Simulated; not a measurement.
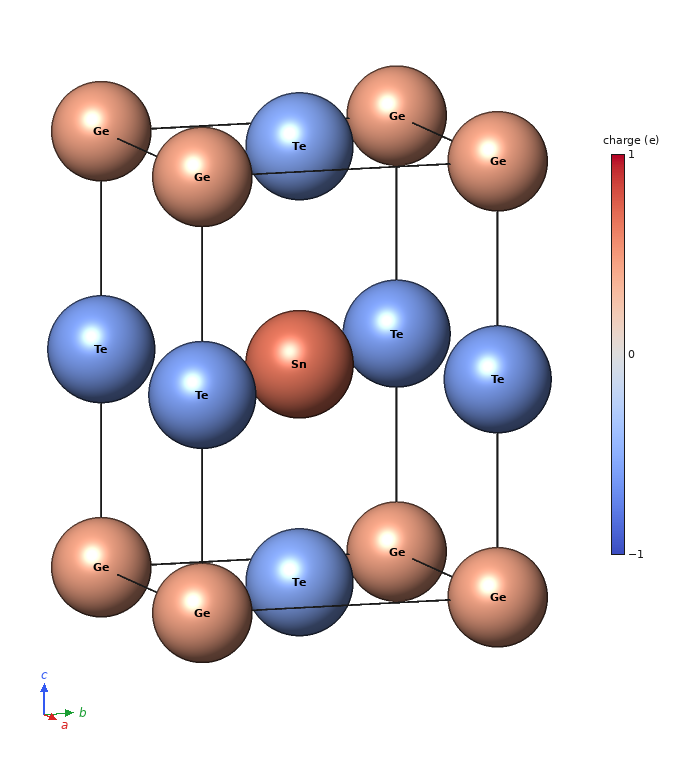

This spheres-only model is shown slightly off an axis. The lines enclose the simulation cell; boundary atoms appear with their images. The atoms of this SnGeTe2 cell are coloured by their Bader charge.

All computed values are from DFT PBE, scalar-relativistic, plane waves, PAW. Settings: plane waves up to 420 eV, a 10×10×8 mesh of k-points, Gaussian smearing of 0.1 eV, no spin polarisation.

### Which way does the charge move?

Most positive: Sn; most negative: Te. Charges: about Sn +0.7 e; Ge +0.4 e; Te -0.6 to -0.5 e.

The cell started as a structure type filled with these elements by a generator (whether the compound takes this form wasn't checked). Earlier steps of the study may have refined or changed the cell and positions. It went into a calculation with the program.

Time and hardware: the PBE single point behind this (4 atoms in its input) took 71 s (wall time) on one thread of Intel Xeon Platinum 8488C (Sapphire Rapids), with a peak memory of 0.83 GiB. The host was shared, and the program was a development build.
